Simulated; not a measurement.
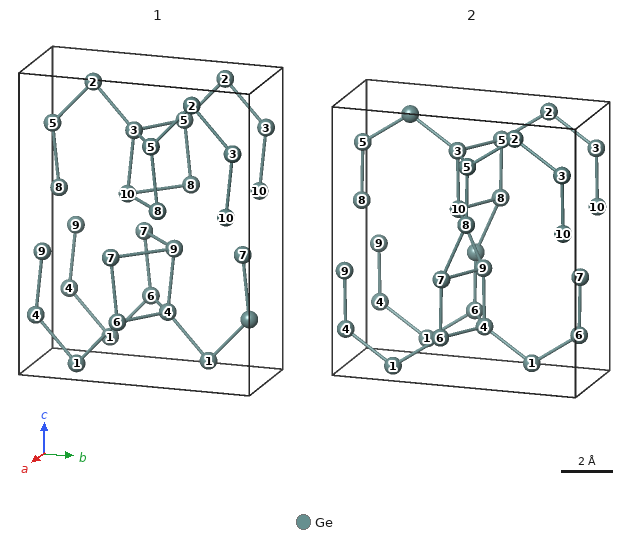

Two geometries of solid Ge (a generated structure, set up in Cmme) (coarse preliminary run), drawn at one scale. One is the start of a relaxation, the other its converged end. The picture is a ball-and-stick view of the conventional cell (2 times the calculation's cell), seen slightly off an axis. Lengths and directions refer to the drawn axes.

Method: DFT PBE, scalar-relativistic, plane waves, PAW. Settings: plane-wave cutoff 420 eV; k-point mesh 4 × 4 × 2; occupations gaussian; smearing width 0.1 eV; no spin polarisation; cell and atoms relaxed; force threshold 0.04 eV/Å; at most 70 steps.

Question: Which geometry has the lower energy?

Answer: Structure 1 is the relaxed one. The largest moves relative to the cell, 0.56 Å, are those of Ge7, Ge8, Ge9 and Ge10. Ge7 goes along [0 −2 1]. The volume changes by +4.0 %, with a 4.208 → 4.111 Å (−2.3 %), b 10.154 → 9.614 Å (−5.3 %), c 11.016 → 12.379 Å (+12.4 %). Near-neighbour distances that change, for instance: Ge7–Ge9 2.344 → 2.836 Å, Ge7–Ge8 2.552 → 2.854 Å, Ge3–Ge10 2.390 → 2.640 Å, Ge1–Ge4 2.380 → 2.509 Å. Among the angles between lasting bonds that change: Ge10–Ge8–Ge10 127.7° → 92.9°, Ge3–Ge2–Ge5 112.2° → 85.5°, Ge5–Ge3–Ge5 123.7° → 111.4°. The space group stays Cmme (No. 67). Over 9 accepted moves (13 points after the start) the energy falls by 341 meV per atom. Largest force component: 2 eV/Å at the start, 0.025 eV/Å at the end. The pressure goes from 13.10 to 0.01 GPa. The line search rejected the trial steps at points 6, 11 of the run, counted from 0. At 2 points the geometry stayed and the basis and grid were re-selected for the new cell (energy shift of 1.5 meV per atom at most each time). Cost: 4.4 min on 1 thread of Arm Neoverse V1 (shared host), peak memory 0.58 GiB.
